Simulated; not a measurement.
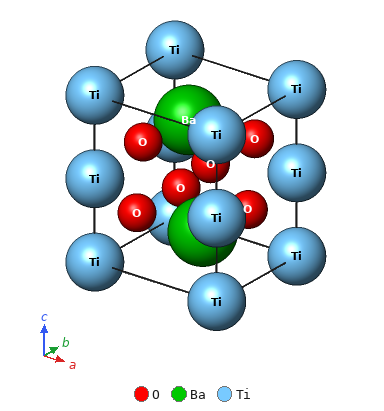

Figure: spheres-only view slightly off an axis. The lines enclose the simulation cell; boundary atoms appear with their images.

```yaml
crystal:
  lattice:
    - [5.73383, 0.00000, 0.00000]
    - [-2.86691, 4.96565, 0.00000]
    - [0.00000, 0.00000, 4.84414]
  atoms:
    - { symbol: O, position: [0.14950, 0.29900, 0.25000] }
    - { symbol: O, position: [0.85050, 0.14950, 0.75000] }
    - { symbol: O, position: [0.70100, 0.85050, 0.25000] }
    - { symbol: O, position: [0.85050, 0.70100, 0.75000] }
    - { symbol: O, position: [0.14950, 0.85050, 0.25000] }
    - { symbol: O, position: [0.29900, 0.14950, 0.75000] }
    - { symbol: Ba, position: [0.33330, 0.66670, 0.75000] }
    - { symbol: Ba, position: [0.66660, 0.33330, 0.25000] }
    - { symbol: Ti, position: [0.00000, 0.00000, 0.00000] }
    - { symbol: Ti, position: [0.00000, 0.00000, 0.50000] }
```

Run with DFT, PAW plane waves, PBEsol and these settings: plane waves up to 420 eV, 5×5×5 k-mesh, Fermi-Dirac smearing of 0.1 eV, no spin polarisation.

Q: What does a Bader analysis give?

A: Ba +1.58 e; Ti +2.11 e; O -1.23 e.

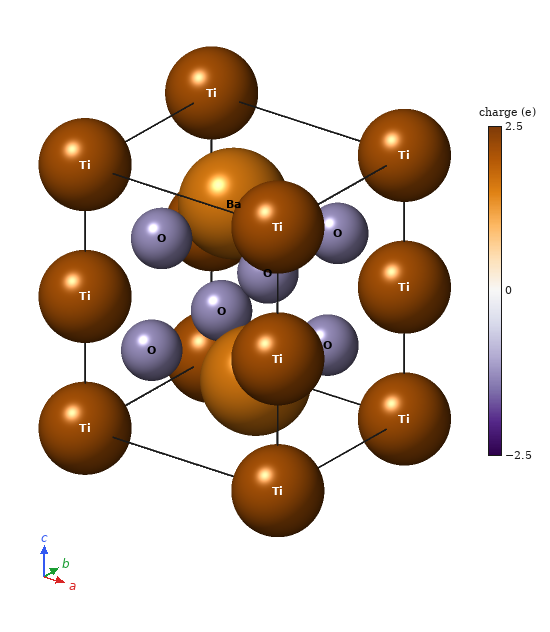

The atoms coloured by those charges.

Note that this is a generated cell, made by putting these elements into a known structure type (the compound may or may not exist in this form), and that it hasn't been relaxed. An electronic-structure calculation with the program was run on it.

At this level of theory the cell isn't at rest (compressed, at 9 GPa and force components up to 1.1 eV/Å), so its distances can differ from those at equilibrium, the more so the softer the solid.

Cost: the run behind this (10 atoms in its input) took 94 s of wall time on one thread (processor not recorded). The program was a development build.
